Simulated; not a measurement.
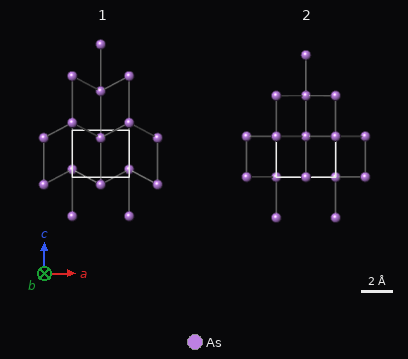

Two geometries of a crystal of As (a generated structure, set up in P4/nmm) (coarse preliminary run), drawn at one scale. One is the start of a relaxation, the other its converged end. Style: ball-and-stick. Shown: the cell of the calculation, repeated 1 × 1 × 2 with one cell outlined, along the b axis.

Computed with DFT PBE, scalar-relativistic, plane waves, PAW. Settings: plane-wave cutoff 420 eV; k-point mesh 4 × 4 × 6; occupations gaussian; smearing width 0.1 eV; no spin polarisation; cell and atoms relaxed; force threshold 0.04 eV/Å; at most 70 steps.

### Which one is relaxed?

Structure 2 is the relaxed one. The largest moves relative to the cell, 0.44 Å, are those of As atoms. Cell: a = b 3.756 → 3.918 Å (+4.3 %), c 3.084 → 2.685 Å (−13.0 %). Volume −5.3 %. Near-neighbour distances that change, for instance: As–As 3.084 → 2.685 Å, As–As 2.836 → 2.770 Å. Bond angles that change, for instance: As–As–As 138.9° → 179.9°, As–As–As 82.9° → 90.0°. The space group (tolerance 0.01 Å) goes from P4/nmm (No. 129) to P4/mmm (No. 123). After 6 accepted moves (8 points after the start) the energy has fallen by 0.538 eV per cell of the calculation. The largest force component goes from 0.79 to 0.0038 eV/Å. The pressure goes from −5.24 to 0.06 GPa. The line search rejected the trial step at point 4 of the run, counted from 0. The SCF was repeated once at an unchanged geometry on a basis and grid sized afresh for the cell, which shifted the energy by 0.1 meV per cell of the calculation at most.

Limits of the set-up: the k-point mesh may be coarse for a cell with partly filled bands.

Run time: the PBE cell relaxation behind this (2 atoms in its input) needed 14 s of wall time on one thread of Arm Neoverse V1, with a peak memory of 0.3 GiB. Command: `dft run input.yaml --threads 1 --pin off --max-ram 2048MiB --backend cpu --events-out ev --progress --plain --runs-dir out`. The host was shared, and the program was a development build.
